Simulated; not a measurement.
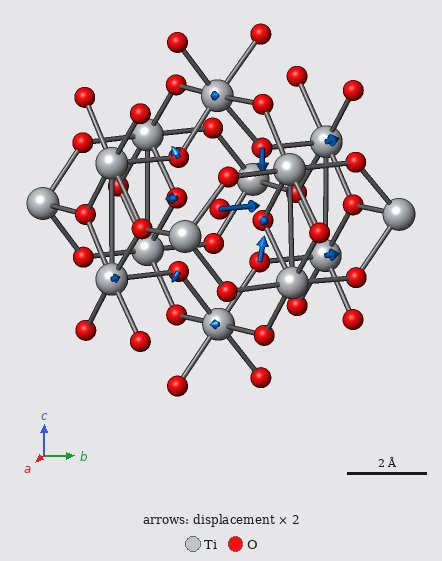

A relaxation of a defect cell of composition Ti₂₃O₄₉. The starting structure is drawn; blue arrows show the displacements, magnified 2 times.

The picture is a ball-and-stick view of the atoms within 5.0 Å of the atom that moves most (axes of the cell of the calculation (origin shifted)), seen slightly off an axis.

Theory: DFT, PBEsol, PAW, plane waves. (plane-wave cutoff 420 eV; k-point mesh 1 × 1 × 1; mesh shifted by (0.25, 0.25, 0.25); no spin polarisation; atoms relaxed in a fixed cell; force threshold 0.03 eV/Å; at most 80 steps)

Which element moves most?

Oxygen: up to 0.62 Å, against 0.27 Å for titanium.

Describe the change and its energy.

The atom that moves furthest is an O atom (0.62 Å along [−1 1 0]). Largest moves by element: O 0.62 Å, Ti 0.27 Å. The cell doesn't change. Among the contacts that change: O–O 1.939 → 1.310 Å, O–Ti 1.957 → 2.340 Å, O–Ti 1.984 → 2.345 Å, O–Ti 1.961 → 2.188 Å. New near contacts form, among them: O–O (1.93 → 1.31 Å), O–O (1.94 → 1.31 Å). Among the angles between lasting bonds that change: Ti–O–Ti 132.9° → 120.1°, Ti–O–Ti 130.4° → 119.9°, Ti–O–Ti 96.2° → 104.1°. Over 14 geometry steps the energy falls by 4.023 eV per cell of the calculation. The largest force component goes from 1.2 to 0.029 eV/Å.

The PBEsol relaxation behind this (72 atoms in its input) took 9.9 s of wall time on one NVIDIA GB200 GPU, with 8 threads of Arm Neoverse V2. Command: `dft run in.yaml --threads 8 --pin off --max-ram 118750MiB --runs-dir r --events-out ev --progress --plain --backend cuda --devices 0, --max-vram 170GiB`. The host was shared, and the program was a development build.
